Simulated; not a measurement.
## Run report: SnS2, Wannier-function calculation

- system: SnS2 (R3m, 3 atoms in the cell)
- method: maximally localised Wannier functions of PBE bands, plane waves, PAW, no spin polarisation

The structure was built on a prototype by a generator. The geometry comes from this level: r2scan-rvv10. It belongs to a series of runs on one base structure; here: anion s p. Figures and captions count atoms from 1; the log counts them from 0 in places.

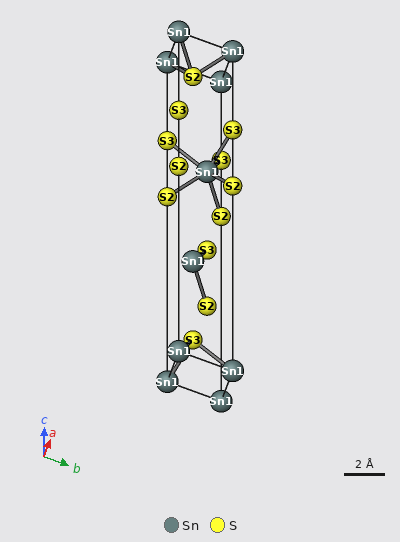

The structure as given in the input (ball-and-stick view of the cell 3 times as large as that of the calculation, set on its symmetry axes, seen at an oblique angle; atoms are numbered from 1 in the order of the input). An atom can appear more than once, as a periodic image.

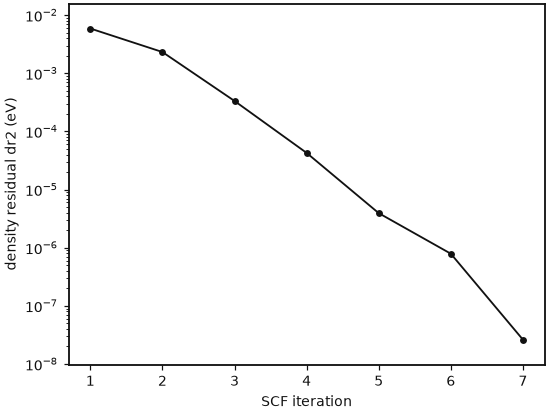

Convergence of the self-consistent field: density residual dr2 against the SCF iteration. The residual falls at every step.

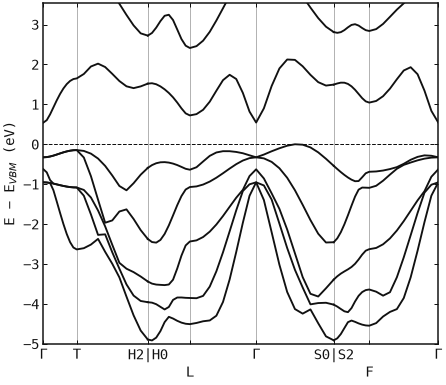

Band structure along Γ–T–H2|H0–L–Γ–S0|S2–F–Γ, with energies from the valence-band top. There is a gap of 0.54 eV on this path, indirect, from between Γ and S0 to Γ.

These pictures come from the run below.

## The input
```yaml
crystal:
  lattice:
    - [1.7895413988, 1.0331922083, 6.0811431723]
    - [-1.7895413988, 1.0331922083, 6.0811431723]
    - [0.0, -2.0663844167, 6.0811431723]
  atoms:
    - { symbol: Sn, position: [1.6245e-06, 1.6245e-06, 1.6245e-06] }
    - { symbol: S, position: [0.4211326501, 0.4211326501, 0.4211326501] }
    - { symbol: S, position: [0.2455323921, 0.2455323921, 0.2455323921] }
kpoints:
  mp_grid: { grid: [6, 6, 6] }
  band_path:
    path:
      - [[0.0, 0.0, 0.0], [-0.5, -0.5, -0.5], [-0.5, -0.1859108962249, -0.8140891037751]]
      - [[-0.1859108962249, 0.1859108962249, -0.5], [6.751223541914e-19, -3.466437410651e-17, -0.5], [0.0, 0.0, 0.0], [-3.983033739158e-17, 0.3429554481125, -0.3429554481125]]
      - [[-0.3429554481125, -6.932874821303e-17, -0.6570445518875], [-0.5, -6.932874821303e-17, -0.5], [0.0, 0.0, 0.0]]
    npoints: 10
hamiltonian:
  xc: pbe
scf:
  occupations: { method: fixed }
  n_extra_bands: 6
output:
  forces: false
  stress: false
  eigenvalues: true
  wannier:
    kmesh: [6, 6, 6]
    projections: [{ species: S, l: s, shell: 3 }, { species: S, l: p, shell: 3 }]
    minimise: true
    write_hr: true
    conv_tol: 1.0e-08
    max_iter: 3000
```

## File wannier.win
```
! dft wannier90 interface
! projections by site (counted from 0) and shell: 1 3S, 2 3S, 1 3P, 2 3P
! states of the run's bands (counted from 1): 6-13
! their least projectability: 0.4629
num_bands = 8
num_wann  = 8
num_iter  = 2000
conv_tol = 1e-8
conv_window = 5
guiding_centres = true
write_hr = true

begin unit_cell_cart
Ang
       1.7895413988088105         1.03319220831158       6.0811431723028315
      -1.7895413988088105         1.03319220831158       6.0811431723028315
                      0.0      -2.0663844166731598        6.081143172294337
end unit_cell_cart

begin atoms_frac
Sn                 1.6245e-6                1.6245e-6                1.6245e-6
S               0.4211326501             0.4211326501             0.4211326501
S               0.2455323921             0.2455323921             0.2455323921
end atoms_frac

mp_grid = 6 6 6
```

Run as:
```bash
dft run input.yaml --threads 4 --pin off --max-ram 3686MiB --backend cpu --events-out ev --progress --plain --runs-dir out
```

## Output
```
basis.fft_grid_basis auto: the FFT boxes are laid along the combinations [[1, 0, -1], [0, 1, -1], [0, 0, 1]] of the cell's own vectors, 3.579, 3.579 and 6.423 Å long. The dense box has 24×24×45 points. Along the cell's own vectors, as sized, it would have 45×45×45, 3.52 times as many. Of the 6 symmetry operations that the crystal satisfies within crystal.symmetry.tolerance (time reversal apart; of a slab, those that keep its plane) the dense box along the cell's own vectors carries 6, and the one as laid loses 4 of those. basis.fft_grid_basis: typed keeps the cell's own vectors: state it where this run's energies or levels are differenced outside the engine with another run's, or held beside a run that keeps those vectors.
scf.n_extra_bands = 6 over 13 filled bands (N_el = 26.0): the run solves 19 bands
Engine: dft, aarch64-unknown-linux-gnu
Pseudopotentials: kind: paw
Pseudopotential: Sn, paw, valence charge 14, recommended cutoff 420 eV (normal), Sn.paw
Pseudopotential: S, paw, valence charge 6, recommended cutoff 420 eV (normal), S.paw
Functional definition: PBE
  parameter kappa = 0.804
  parameter beta = 0.06672455060314922
  exchange = pbe_x(kappa = kappa, mu = beta*pi^2/3)
  correlation = pbe_c(beta = beta)
Crystal: 3 atoms, lattice volume = 67.462 Å³
Basis set: ecut = 420 eV, 1293 PW (Γ), FFT grids on a1−a3, a2−a3, a3
Bands: 19, of which v1, the nominal top of the filled ones, is band 13 counted from 1 (12 counted from 0)
Symmetry: 6 space group operations
Space group: R3m (ITA 160), of the structure as read, at distance tolerance 4.1e-5 Å
k-points: 32 of 216 (time reversal used)
Non-local potential: Sn, projectors of the file, l = 0: 2, l = 1: 2, l = 2: 2, l = 3: 2
Non-local potential: S, projectors of the file, l = 0: 2, l = 1: 2, l = 2: 2
PAW form: soft (Blöchl's): semilocal exchange-correlation on the pseudo side does not see the compensation charge
PAW one-centre angular grid: Sn, 590 points (default); XC on 64 Gauss nodes
PAW one-centre angular grid: S, 110 points (default); XC on 64 Gauss nodes
Initial density: superposition of atomic densities (neutral atoms: chi_scale 0, normalization atom), corrected by the library's trained network
Initial wavefunctions: pseudopotential atomic-orbital guess
Functional: x = pbe(κ = 0.804, μ = 0.2195149727645171), c = pbe(β = 0.06672455060314922)
SCF iter   1: F=—  HF=-7828.585669 eV  |F-HF|=—  |Δ(HF+E_count)|=         —  Δρ=2.75e-3  dr2=5.89e-3  ethr=1.77e-3  ⟨swp⟩=5.0  Hψ=2745  notcnv=0  defer=123
preconditioner: auto → none  [insulator: Δε(μ)=0.557 eV  Ē_g=16.987 eV  n_scr=16 (ndim 8)  ℏωp=23.1 eV  f_vac=0.016  ε∞_Penn≈2.8]
SCF iter   2: F=—  HF=-7828.585292 eV  |F-HF|=—  |Δ(HF+E_count)|=   3.77e-4  Δρ=1.33e-3  dr2=2.32e-3  ethr=2.27e-5  ⟨swp⟩=3.2  Hψ=1203  notcnv=0  defer=128
SCF iter   3: F=—  HF=-7828.585161 eV  |F-HF|=—  |Δ(HF+E_count)|=   1.31e-4  Δρ=7.24e-4  dr2=3.34e-4  ethr=8.93e-6  ⟨swp⟩=2.1  Hψ=779  notcnv=0  defer=128
SCF iter   4: F=—  HF=-7828.585353 eV  |F-HF|=—  |Δ(HF+E_count)|=   1.93e-4  Δρ=3.49e-4  dr2=4.27e-5  ethr=1.28e-6  ⟨swp⟩=2.0  Hψ=777  notcnv=0  defer=128
SCF iter   5: F=—  HF=-7828.585436 eV  |F-HF|=—  |Δ(HF+E_count)|=   8.25e-5  Δρ=7.27e-5  dr2=3.93e-6  ethr=1.64e-7  ⟨swp⟩=2.0  Hψ=837  notcnv=0  defer=64
SCF iter   6: F=—  HF=-7828.585438 eV  |F-HF|=—  |Δ(HF+E_count)|=   2.62e-6  Δρ=2.58e-5  dr2=7.88e-7  ethr=1.51e-8  ⟨swp⟩=2.0  Hψ=743  notcnv=0  defer=70
SCF iter   7: F=-7828.585438 eV  HF=-7828.585438 eV  |F-HF|=3.48e-9  |Δ(HF+E_count)|=   2.81e-8  Δρ=5.28e-6  dr2=2.62e-8  ethr=3.85e-10  ⟨swp⟩=7.0  Hψ=3264  notcnv=0
SCF 1 converged in 7 iterations: F = -7828.585438 eV  dr2 = 2.62e-8
  greatest PAW one-centre occupation: 0.993 electrons in one spin orbital (limit 2), on the Sn atom at site 0 (counted from 0), in its partial waves of l = 2
NSCF: frozen V_eff on 73 k-points
NSCF: frozen V_eff on 34 k-points
the Wannier pass solved 34 of the 216 points of its mesh, and has the states at the others by symmetry: states obtained by the crystal's operations at points that were solved too leave a residual of 1.94e-13 eV (read by the count's bands and the next), within 5.56e-6 eV
SCF converged after 7 iterations
Free energy (F): -7828.585438 eV
Harris-Foulkes:  -7828.585438 eV  (|F-HF|=3.48e-9)
Internal energy: -7828.585438 eV  (E = F + TS)
E sigma→0 (E₀):  -7828.585438 eV
Fermi energy:    7.181587 eV
--- Per-component energies (eV) ---
  E_band       = -114.946690
  E_kinetic    = 400.420894
  E_local      = -1555.201278  (includes V_loc(G=0)·N_el)
  E_nonlocal   = 26.973940
  E_hartree    = 827.648558
  E_xc         = -574.697931
  E_vxc        = -268.668358  (∫ρ·V_xc dr)
  E_paw        = -5342.434991  (= ΣΔE_a)
  E_vpaw       = -373.769510  (= ΣTr[D̂ρ^β])
  E_aug_tail   = 0.000003  (compensation charges beyond the density's cutoff)
  E_ewald      = -1611.294634
  E_smearing   = -0.000000  (= −TS)
  E_closure    = -0.000000  (closes the sum)
  Σ components = -7828.585438   (vs F -7828.585438, Δ=0.00e0)
--- Band table (eV; the first three rows and the last of 32) ---
  k-point 0: bands = ["-14.4380", "-14.4380", "-14.3465", "-14.3244", "-14.3244", "-7.0718", "-5.0763", "0.4702", "6.2306", "6.2306", "6.5567", "6.8577", "6.8577", "7.7284", "12.0125", "12.1243", "12.1243", "14.7484", "16.5908"]
  k-point 1: bands = ["-14.4457", "-14.4153", "-14.3450", "-14.3324", "-14.3282", "-6.7511", "-4.8548", "0.6388", "4.2491", "5.3569", "5.7718", "6.6507", "6.9997", "8.8842", "11.1278", "12.6434", "12.7258", "14.9090", "15.3603"]
  k-point 2: bands = ["-14.4639", "-14.3853", "-14.3696", "-14.3357", "-14.3024", "-5.9245", "-4.3520", "0.3339", "2.7913", "3.7333", "5.0506", "6.2796", "6.9289", "8.3375", "10.0900", "12.2959", "13.1018", "14.8749", "16.0203"]
  k-point 31: bands = ["-14.4380", "-14.4380", "-14.3463", "-14.3244", "-14.3244", "-6.8745", "-5.5016", "1.5506", "4.5499", "6.1017", "6.1017", "7.0386", "7.0386", "8.8339", "11.6962", "12.0370", "12.0370", "14.5496", "16.5299"]
Wannier search: line search 1 of at most 3000: gauge-dependent spread (as the search counts it) 4.5615175 Å², largest recent change 9.5e-1 Å² and fall left 2.5e-2 Å² against conv_tol 1.0e-8 Å², 0 stops escaped
```

## Key numbers

```json
{"quantity": "outcome", "value": "converged"}
{"quantity": "space group (tolerance 0.01 Å)", "value": "R3m (160)"}
{"quantity": "electrons treated", "value": "26"}
{"quantity": "free energy", "value": "−7828.5854 eV"}
{"quantity": "total spread of the Wannier functions", "value": "13.884 Å²"}
{"quantity": "Fermi energy", "value": "7.182 eV"}
{"quantity": "gap on the k-point mesh", "value": "0.55 eV"}
{"quantity": "hardware", "value": "4 threads of Arm Neoverse V1, 24 GiB of memory available, shared host"}
{"quantity": "wall time", "value": "3.9 s (CPU time 14 s)"}
{"quantity": "peak memory", "value": "0.36 GiB"}
```
